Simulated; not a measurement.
CdO2

```
Cd O
1.0
     4.78731    0.00000    0.00000
     0.00000    4.81070    0.00000
     0.00000    0.00000    3.35186
Cd O
2 4
Direct
  0.50000 0.50000 0.50000
  0.00000 0.00000 0.00000
  0.81451 0.18463 0.50000
  0.18549 0.81537 0.50000
  0.31451 0.31537 0.00000
  0.68549 0.68463 0.00000
```

Space group Pnnm; a cell that goes back to a database of computed crystals (as listed there, or changed since), not necessarily the ambient phase; started from the MgF2-58 prototype, which need not be the ambient phase.

Level of theory: DFT, r2SCAN+rVV10, plane waves, PAW.

The density is the valence pseudo-density of a PAW calculation; it isn't the true density close to the nuclei.

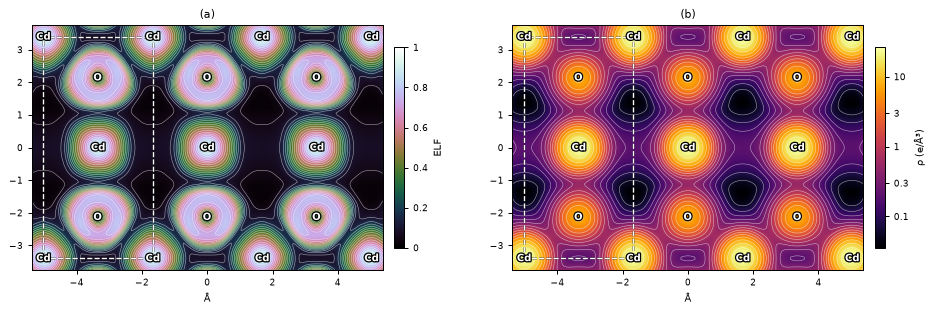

Figure 1. (a) ELF; (b) valence pseudo-density on the (11̄0) plane of the conventional cell.

Describe what can be read from this map.

The plane passes through Cd and O nuclei.
Cd–O (2.09 Å): ρ is about 0.64 e/Å³ halfway; the ELF peaks at about 0.80 in the valence shell of O, 0.6 Å from its nucleus, and drops to about 0.15 between the two atoms: no shared electron pair shows on this line.
Cd–O (2.14 Å): the density is about 0.56 e/Å³ at the midpoint; the ELF peaks at about 0.80 in the valence shell of O, 0.6 Å from its nucleus, and drops to about 0.15 between the two atoms: no shared electron pair shows on this line.
Between the atoms the lowest density in this plane is 0.04 e/Å³.
The features right at Cd lie inside the PAW spheres, where the map follows smoothed inner orbitals and isn't to be read closely.

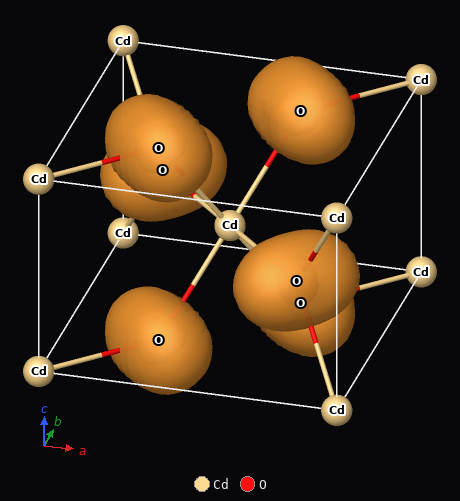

Figure 2. Isosurface of the ELF at 0.7 (orange), seen at an oblique angle. Only the valence region is drawn (cores and ρ < 0.01 e/Å³ removed). Sticks mark near contacts.

What do the ELF domains correspond to?

At this value the surface marks out four regions wrapped around O (the valence shell of each), counted in one cell of 6 atoms. Regions shared between cells count once.

The r2SCAN+rVV10 relaxation behind this (6 atoms in its input) took 51 s on 2 threads of AMD EPYC 7R13 (Zen 3), with a peak memory of 0.89 GiB. The command was `dft run input.yaml --threads 2 --pin off --max-ram 29491MiB --backend cpu --events-out ev --progress --plain --runs-dir out`. The host was shared, so the time is rough. The program was a development build.
